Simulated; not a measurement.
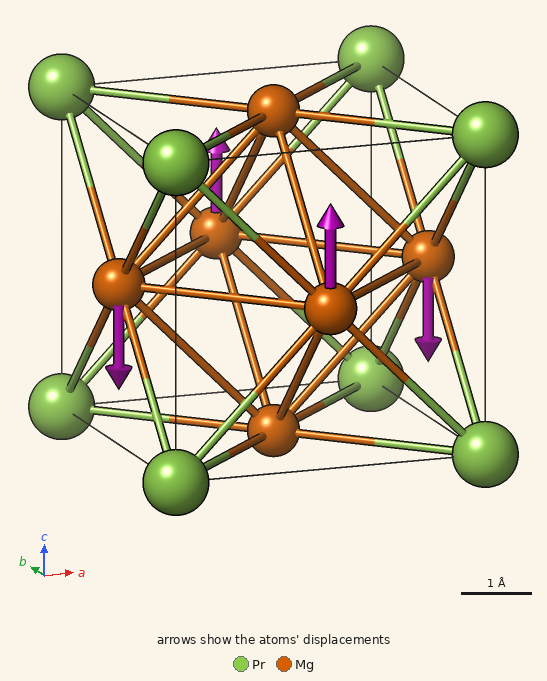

One vibrational mode of a crystal of PrMg₃ (a generated structure) at the zone centre. The purple arrows give the relative displacements of the atoms. Style: ball-and-stick. Shown: the cell of the calculation, slightly off an axis.

Computed with DFT PBE, scalar-relativistic, plane waves, PAW.

The input:
```yaml
crystal:
  lattice:
    - [4.7564053647, 0.0, 0.0]
    - [0.0, 4.7564053647, 0.0]
    - [0.0, 0.0, 4.7564053647]
  atoms:
    - { symbol: Pr, position: [0.0, 0.0, 0.0] }
    - { symbol: Mg, position: [0.5, 0.5, 0.0] }
    - { symbol: Mg, position: [0.5, 0.0, 0.5] }
    - { symbol: Mg, position: [0.0, 0.5, 0.5] }
basis:
  ecutwfc: 420
kpoints:
  mp_grid: { grid: [10, 10, 10] }
hamiltonian:
  xc: pbe
scf:
  occupations: { method: fermi_dirac, width: 0.15 }
output:
  eigenvalues: true
phonons:
  method: dfpt
  eigenvectors: true
  qmesh: [2, 2, 2]
  temperatures: { t_max: 1000, t_step: 100 }
  qpath:
    path:
      - [[0.0, 0.0, 0.0], [0.0, 0.5, 0.0], [0.5, 0.5, 0.0], [0.0, 0.0, 0.0], [0.5, 0.5, 0.5], [0.0, 0.5, 0.0]]
      - [[0.5, 0.5, 0.5], [0.5, 0.5, 0.0]]
    npoints: 8
```

Command:
```bash
dft run input.yaml --threads 1 --pin off --max-ram 3072MiB --backend cpu --events-out ev --progress --plain --runs-dir out
```

The frequencies depend somewhat on the k-mesh and the smearing.

> What mode is this, and where does it lie in the spectrum?

This is the T₂u mode (triply degenerate; one member of the set is drawn) at 182 cm⁻¹, optical level 2 of 3, counted from below, silent by symmetry (neither infrared- nor Raman-active). The Pr atoms stay at rest; atoms of one kind move against one another, with no net shift of their sublattice.

Limits of the set-up: 4f states are treated without a Hubbard U.

Timing: the PBE phonon run behind this took 14 min on one thread of Intel Xeon Platinum 8375C (Ice Lake), with a peak memory of 1.8 GiB. The host was shared, so the time is rough. The program was a development build.
